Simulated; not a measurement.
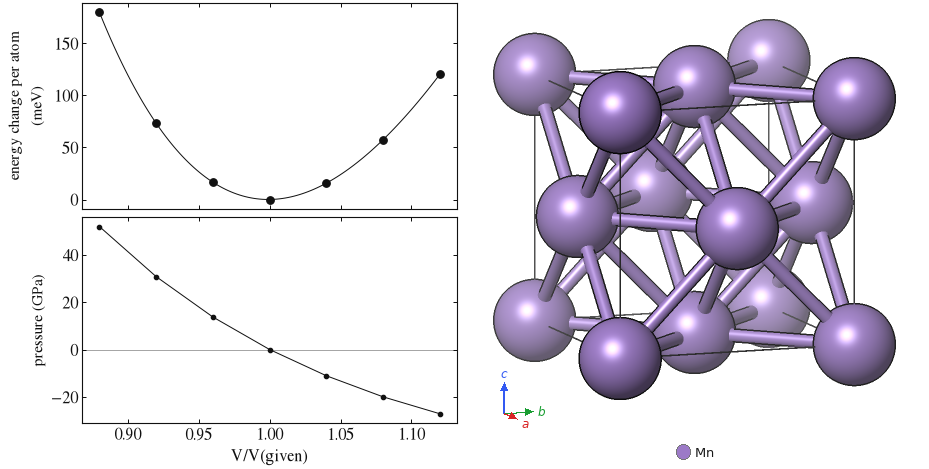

Method: plane-wave DFT, scalar-relativistic PAW made under PBE with cores redone for the functional, no dispersion; the given relaxed cell is scaled uniformly, energy at zero smearing counts from the unscaled cell, pressure at the given Fermi-Dirac smearing is positive in compression. Level: r2SCAN, no spin polarisation.

```
       setting     value
   wave cutoff    500 eV
smearing width    0.1 eV
        k mesh  17×17×17
```

Cell as given: a = 2.455 Å, b = 2.455 Å, c = 2.455 Å, α = 60.00°, β = 60.00°, γ = 60.00°; 1 atom.

Energy change per atom and pressure against V/V(given) for Mn, space group Fm-3m (No. 225). The conventional cell is drawn beside the plot.

V(given) is 10.46 Å³/atom.

A third-order Birch–Murnaghan fit gives V0 = 10.45 Å³/atom, B0 = 309 GPa and B′ = 4.4. The energy change per atom is 180 meV at V/V(given) 0.88 and 120 meV at 1.12; the lowest computed point is at V/V(given) 1.00 (0 meV), in a single well. The pressure falls from 52.01 GPa at V/V(given) 0.88 to −27.01 GPa at 1.12, and changes sign near 1.00.

Note: held non-magnetic: a magnetic state may lie lower.

Time and hardware: 7 timed runs behind this (r2SCAN equation of state) took 3.6 to 6.3 s of wall time each (median 5.1 s), on one thread of Intel Xeon Platinum 8259CL (Skylake/Cascade Lake). Launch command: `dft run input.yaml --threads 1 --pin off --max-ram 3584MiB --backend cpu --events-out ev --progress --plain --runs-dir out`. The hosts were shared, and the program was a development build.
